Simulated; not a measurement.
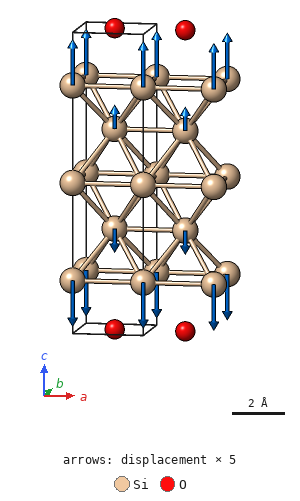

A relaxation of solid Si$_{5}$O (a generated structure, set up in P4/mmm) (coarse preliminary run). The starting structure is drawn; blue arrows show the displacements (the part carried along by the change of the cell is left out), magnified 5 times.

A ball-and-stick model of the cell of the calculation, repeated 2 × 1 × 1 with one cell outlined, seen slightly off an axis.

Method: DFT PBE, scalar-relativistic, plane waves, PAW. Settings: plane-wave cutoff 420 eV; k-point mesh 6 × 6 × 2; occupations gaussian; smearing width 0.1 eV; collinear spin; cell and atoms relaxed; force threshold 0.04 eV/Å; at most 70 steps.

Atoms of which element are displaced furthest, and by how much?

Silicon: up to 0.36 Å, against 0.00 Å for oxygen.

Describe the change and its energy.

Over 13 accepted moves (15 points after the start) the energy falls by 352 meV per atom. Largest force component: 1.2 eV/Å at the start, 0.02 eV/Å at the end. Pressure: −6.73 GPa at the start and 0.20 GPa at the end. The line search rejected the trial step at point 12 of the run, counted from 0. The SCF was repeated once at an unchanged geometry on a basis and grid sized afresh for the cell, which shifted the energy by 3.3 meV per atom at most. The largest moves relative to the cell, 0.36 Å, are those of Si atoms. O stays in place. The drawn cell changes as follows: a = b 2.772 → 3.013 Å (+8.7 %), c 11.742 → 8.796 Å (−25.1 %); the volume changes by −11.5 %. Among the contacts that change: Si–Si 4.133 → 2.369 Å, O–Si 3.928 → 2.751 Å, O–Si 2.848 → 2.438 Å, Si–Si 2.772 → 3.013 Å. New near contacts form, among them: Si–Si (4.13 → 2.37 Å). Among the angles between lasting bonds that change: Si–Si–Si 93.0° → 107.4°, Si–Si–Si 61.7° → 69.5°. The space group stays P4/mmm (No. 123). The program noted that the starting moments weren't kept. Cost: 3.2 min on 1 thread of Intel(R) Xeon(R) Processor @ 2.50GHz (Skylake/Cascade Lake), with other jobs on the host, peak memory 0.4 GiB.

Limits of the set-up: the k-point mesh may be coarse for a cell with partly filled bands.
